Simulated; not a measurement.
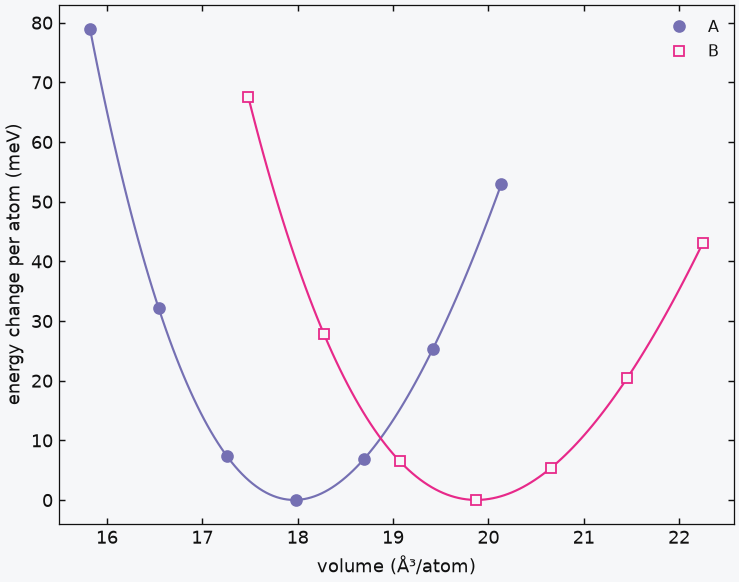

The figure compares two calculations of the energy against volume, each curve from its own zero. The first is for Ge, space group P6/mmm (No. 191).

The cell holds 3 atoms.

Computed with an electronic-structure code: plane-wave DFT, scalar-relativistic PAW made under PBE with cores redone for the functional, no dispersion; the given relaxed cell is scaled uniformly, energy at zero smearing counts from the unscaled cell, pressure at the given Fermi-Dirac smearing is positive in compression. Level: LDA, no spin polarisation.

```json
{"setting": "wave cutoff", "value": "420 eV"}
{"setting": "smearing width", "value": "0.1 eV"}
{"setting": "k mesh", "value": "9×9×13"}
```

In the second, the level changes from LDA to RPBE, each curve being scaled from that level's own relaxed cell. The second calculation uses k mesh 8×8×13.

Q: Which of A and B is the second calculation, and what did the change do?

A: B. The equilibrium volume rises from 17.96 to 19.87 Å³/atom (+11 %) and the bulk modulus falls from 79.1 to 59.6 GPa (−25 %). As usual, the local density approximation binds more tightly than this gradient-corrected functional.

V0 and the bulk modulus come from third-order Birch–Murnaghan fits.

Cost: 14 timed runs behind this (inputs of 3 atoms) took 2.7 to 5.8 s of wall time each (median 3.7 s), on 2 threads of Arm Neoverse V1 (where recorded). Some hosts were shared with other jobs. The program was a development build.
